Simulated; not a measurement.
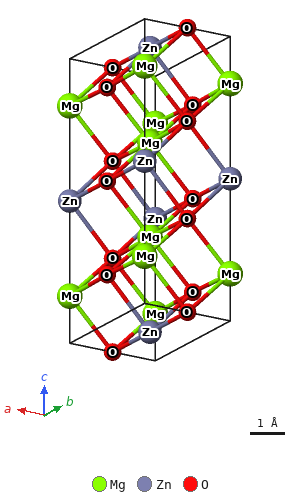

Phonons of crystalline Mg$_{2}$ZnO$_{3}$ (a generated structure), space group Immm (No. 71), at the zone centre. A ball-and-stick model of the conventional cell (2 times the calculation's cell), seen from a free direction. Lengths and directions refer to the drawn axes.

Computed with DFT PBE, scalar-relativistic, plane waves, PAW. Settings: plane-wave cutoff 420 eV; k-point mesh 10 × 10 × 10; occupations fixed; no spin polarisation.

Frequencies are those without the non-analytic (LO–TO) term.

Which optical modes does it have, at what frequencies, and is it stable there?

The calculation's cell holds 6 atoms, so there are 15 optical modes, in 15 levels. The optical modes span 3B₃u + 3B₂u + 3B₁u + 2B₂g + 2B₃g + 2A_g. No level is unstable.

```tsv
level	symmetry	frequency (cm⁻¹)	activity
1	B₃u	146	infrared-active
2	B₂u	215	infrared-active
3	B₁u	239	infrared-active
4	B₂g	265	Raman-active
5	B₃u	333	infrared-active
6	B₂u	337	infrared-active
7	B₂g	340	Raman-active
8	B₃g	340	Raman-active
9	B₃u	347	infrared-active
10	B₁u	352	infrared-active
11	A_g	387	Raman-active
12	B₂u	446	infrared-active
13	B₃g	454	Raman-active
14	B₁u	467	infrared-active
15	A_g	472	Raman-active
```

The displacement patterns, 6 of the levels:

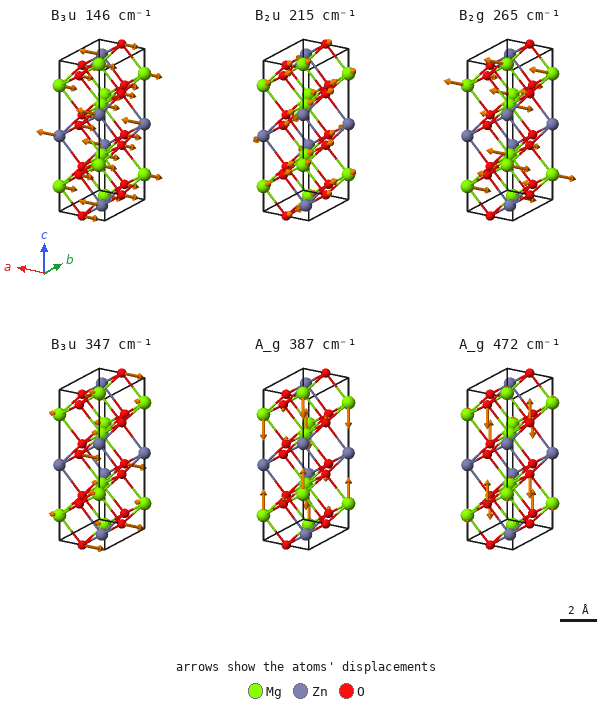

The PBE phonon run behind this took 33 min (wall time) on one thread of Intel Xeon 6975P-C (Granite Rapids), with a peak memory of 2.3 GiB. Launch command: `dft run input.yaml --threads 1 --pin off --max-ram 2560MiB --backend cpu --events-out ev --progress --plain --runs-dir out`. The host was shared, so the time is rough. The program was a development build.
